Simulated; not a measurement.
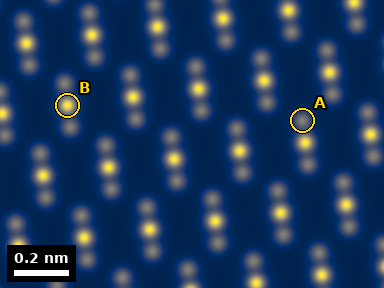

Dark-field STEM-like image of Pt (P6_3/mmc, No. 194) along [201]. Simulated incoherent Z contrast: every atom adds Z^1.7 spread by a probe of 0.50 Å full width; channelling and multiple scattering are left out. The probe carries 25 % of its weight in a tail 2.5 times as wide. Model: the input geometry of a calculation; the starting structure was generated, so it need not be a known form of this composition.

```cif
data_structure
_symmetry_space_group_name_H-M 'P 1'
_symmetry_Int_Tables_number 1
_cell_length_a 2.8065
_cell_length_b 2.8065
_cell_length_c 9.3761
_cell_angle_alpha 90.000
_cell_angle_beta 90.000
_cell_angle_gamma 120.000
_cell_volume 63.96
loop_
_atom_site_label
_atom_site_type_symbol
_atom_site_fract_x
_atom_site_fract_y
_atom_site_fract_z
_atom_site_occupancy
Pt1 Pt 0.00000 0.00000 0.00000 1
Pt2 Pt 0.00000 0.00000 0.50000 1
Pt3 Pt 0.33333 0.66667 0.25000 1
Pt4 Pt 0.66667 0.33333 0.75000 1
```

**What lies under each ring?**

A: Pt (1 Pt per 10.93 Å along the beam; about 50 % of the brightest peak). B: Pt (2 Pt per 10.93 Å along the beam; the brightest kind). Brightness is counted from the darkest point of the image.

The run behind this (4 atoms in its input) took 2.2 s of wall time on 2 threads of Intel Xeon 6975P-C (Granite Rapids). The host was shared, so the time is rough. The program was a development build.
